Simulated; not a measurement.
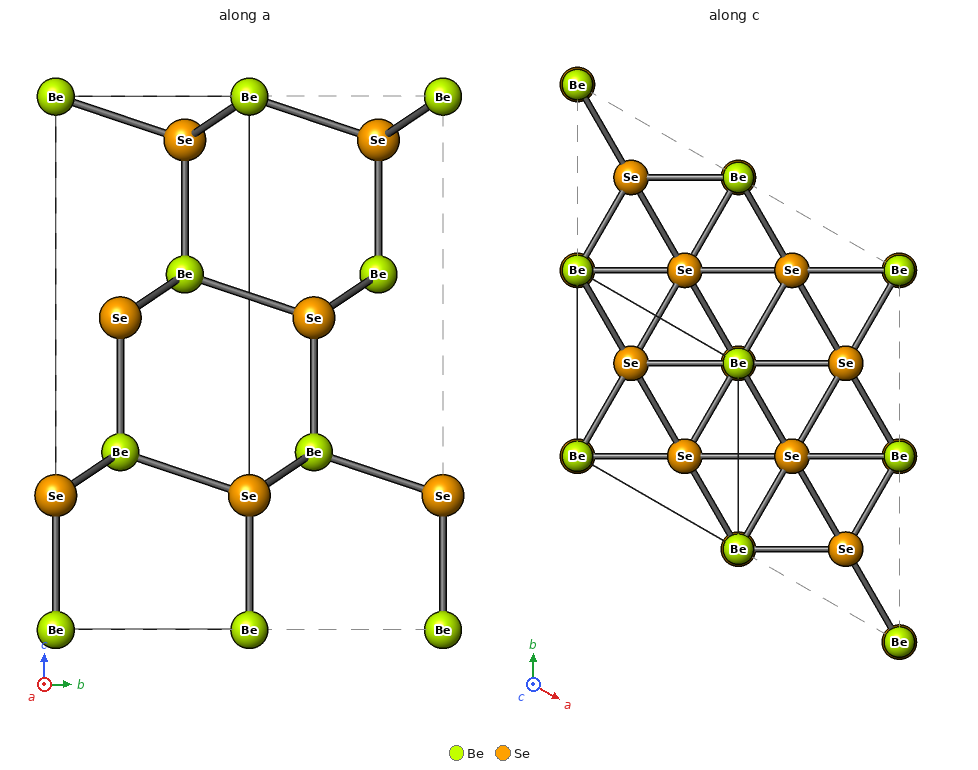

Crystal structure, ball-and-stick style, seen along the a axis and along the c axis. One conventional unit cell is drawn solid; the view covers 2×2×1 cells.

BeSe, space group R3m (No. 160), a = 3.65 Å, b = 3.65 Å, c = 8.71 Å, α = 90.00°, β = 90.00°, γ = 120.00°.

Computed with an electronic-structure code, DFT, PBE, plane waves, PAW. Settings: a cutoff energy of 420 eV, k-points about 0.26 Å⁻¹ apart, Fermi-Dirac smearing of 0.02 eV, no spin polarisation.

Question: What is the electronic character?

Answer: A semiconductor at this level, with a gap of 2.45 eV, indirect; the smallest direct gap is 4.27 eV.

Question: Which way would the volume go on relaxing?

Answer: The computed pressure is 2.9 GPa (compressed: it would expand).

It derives from a structure type filled with these elements by a generator (whether the compound takes this form wasn't checked). The cell was then strained or its atoms displaced on purpose. The program was used for an electronic-structure calculation on it.

Timing: the PBE single point behind this (2 atoms in its input) took 1.2 s (wall time) on 4 threads (processor not recorded). The program was a development build.
